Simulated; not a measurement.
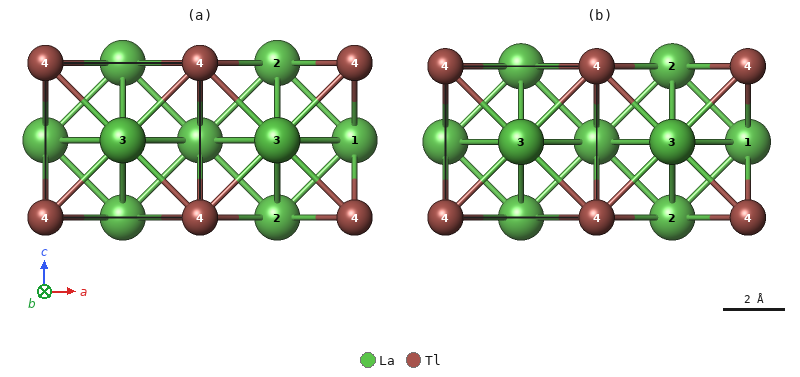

The structure of crystalline La3Tl (a generated structure, set up in Pm-3m) before (left) and after (right) a relaxation, at one scale.

The picture is a ball-and-stick view of the cell of the calculation, repeated 2 × 1 × 1 with one cell outlined, seen along the b axis.

These are results of DFT PBEsol, scalar-relativistic, plane waves, PAW, not measurements. Set-up: plane-wave cutoff 420 eV; k-point mesh 6 × 6 × 6; occupations gaussian; smearing width 0.05 eV; no spin polarisation; cell and atoms relaxed; force threshold 0.005 eV/Å; at most 80 steps.

What changed between the two?

The atoms keep their places relative to the cell (all moves are under 0.005 Å). Cell: a = b = c 5.077 → 4.968 Å (−2.2 %). Volume −6.3 %. Among the contacts that change: La1–Tl4 3.590 → 3.513 Å, La1–La2 3.590 → 3.513 Å. The space group stays Pm-3m (No. 221). Over 2 accepted moves (3 points after the start) the energy falls by 18.1 meV per atom. All forces vanish by symmetry, so only the cell relaxes. The pressure goes from −2.61 to −0.03 GPa. At 1 point the geometry stayed and the basis and grid were re-selected for the new cell (energy shift of 0.2 meV per atom at most each time).

The PBEsol cell relaxation behind this (4 atoms in its input) took 3.3 s (wall time) on 8 threads of Arm Neoverse V2, with a peak memory of 0.62 GiB. Launch command: `dft run input.yaml --threads 8 --pin off --max-ram 14336MiB --backend cpu --events-out ev --progress --plain --runs-dir out`. The host was shared, so the time is rough. The program was a development build.
